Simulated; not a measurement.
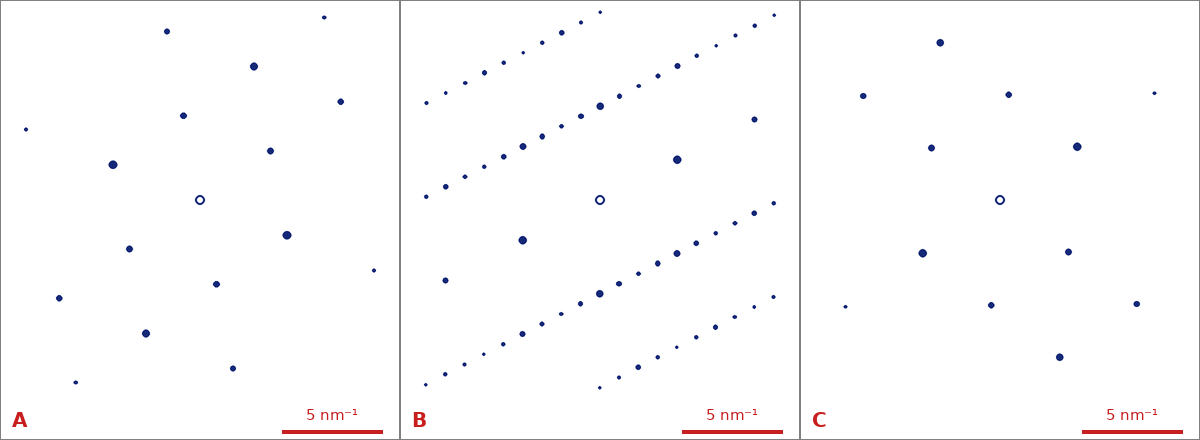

Simulated selected-area electron diffraction patterns (200 kV, kinematic approximation, thin crystal, B = 0.5 Å² for all atoms).

All three come from Pd, space group P6_3/mmc (No. 194), a = 2.780 Å, c = 9.179 Å (hexagonal axes). Structure: the end point of a relaxation with the program, DFT PBE, scalar-relativistic, plane waves, PAW; the starting structure was generated, so it need not be a known form of this composition.

Assign the zone axes [100], [211], [311] to A, B and C.

Answer. A is [211]: centred rectangular net of 0 1 -1 at d = 2.33 Å and -1 1 1 at d = 2.33 Å, at 66.2°. B is [100]: rectangular net of 0 0 1 (itself extinct) at d = 9.18 Å and 0 1 0 at d = 2.41 Å, at 90.0°. C is [311]: oblique net of 0 1 -1 at d = 2.33 Å and -1 1 2 at d = 2.13 Å, at 71.9°.

Time and hardware: the PBE cell relaxation behind this (4 atoms in its input) took 42 s on one thread of Intel Xeon Platinum 8488C (Sapphire Rapids), with a peak memory of 0.55 GiB. The host was shared, and the program was a development build.
